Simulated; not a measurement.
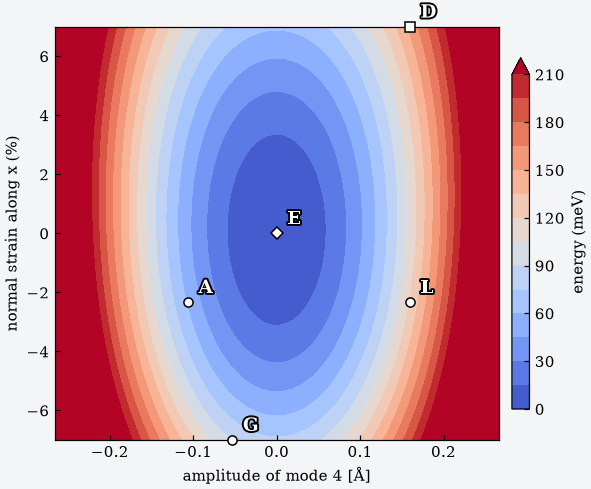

YbPd (Pm-3m, No. 221; 2 atoms in the cell). 
- The energy is mapped over a normal mode and a strain (zone-centre modes of the 2-atom cell of this scan) (x, y and z along the cube axes).
- The first coordinate is: amplitude of mode 4 (116 cm⁻¹), largest displacement in the unstrained cell; the second: normal strain along x.
- Nothing is relaxed (the pattern is fixed in fractional coordinates).
- Grid: 11 × 7 points; 42 points were computed and 35 follow by symmetry.
- Points are written as (first, second).
- Energies: meV per cell, counted from the lowest grid point.
- Level of theory: DFT PBEsol, scalar-relativistic, plane waves, PAW. Settings: cutoff 420 eV, k-mesh 14×14×14, gaussian smearing 0.15 eV, no spin polarisation.

Drawn: filled contours, one colour for all values above the top of the scale, lettered points. Between grid points the surface is interpolated.

What kind of point is each of A, E, L: minimum, saddle, maximum or slope?

A: on a slope; E: minimum; L: on a slope. (In these two coordinates alone; a stationary point may lie a little off the grid point.)

Rank the lettered points by energy, lowest first.

E (0 meV), A (58 meV), G (90 meV), L (121 meV), D (153 meV).

The run behind this (2 atoms in its input) took 12 min of wall time on 2 threads of Arm Neoverse V1. Command: `dft run input.yaml --threads 2 --pin off --max-ram 5120MiB --backend cpu --events-out ev --progress --plain --runs-dir out`. The host was shared, and the program was a development build.
